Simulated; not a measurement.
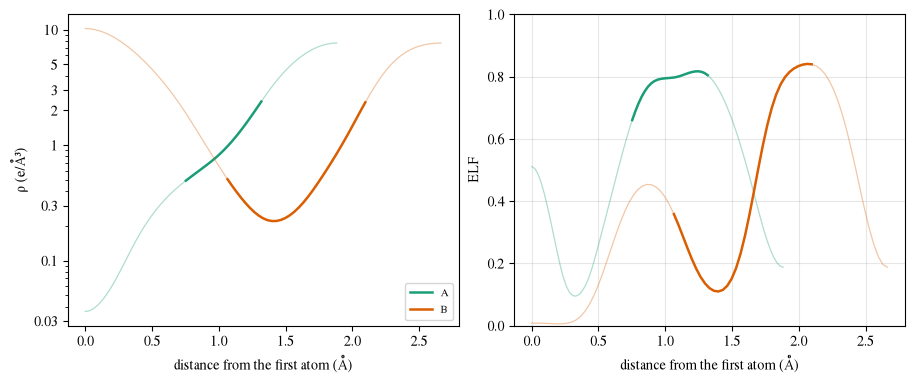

Figure 1: SiPbO3. Valence charge density (pseudo) and ELF along straight lines between neighbouring atoms. Thin, pale parts lie inside the atomic spheres.

Space group Pm-3m; started from the cubic perovskite prototype, which need not be the ambient phase; changed on purpose from its base cell (hydrostatic strain +1.5%); computed pressure about −9 GPa in this cell.

All numbers below come from DFT, r2SCAN, plane waves, PAW.

In a PAW calculation such maps are meaningful between the atoms, not at the nuclei.

Q: Which curve belongs to which contact (Pb–O and Si–O)? The first atom named is at distance zero.

A: Curve A: Si–O (1.88 Å): ρ at the midpoint is about 0.72 e/Å³; the ELF peaks at about 0.80 between the atoms. Curve B: Pb–O (2.66 Å): the density is about 0.23 e/Å³ at the midpoint; the ELF is about 0.10 at the midpoint; no shared electron pair shows on this line.

Time and hardware: the r2SCAN single point behind this (5 atoms in its input) took 8.5 s on 2 threads of Arm Neoverse N1, with a peak memory of 0.46 GiB. The host was shared, and the program was a development build.
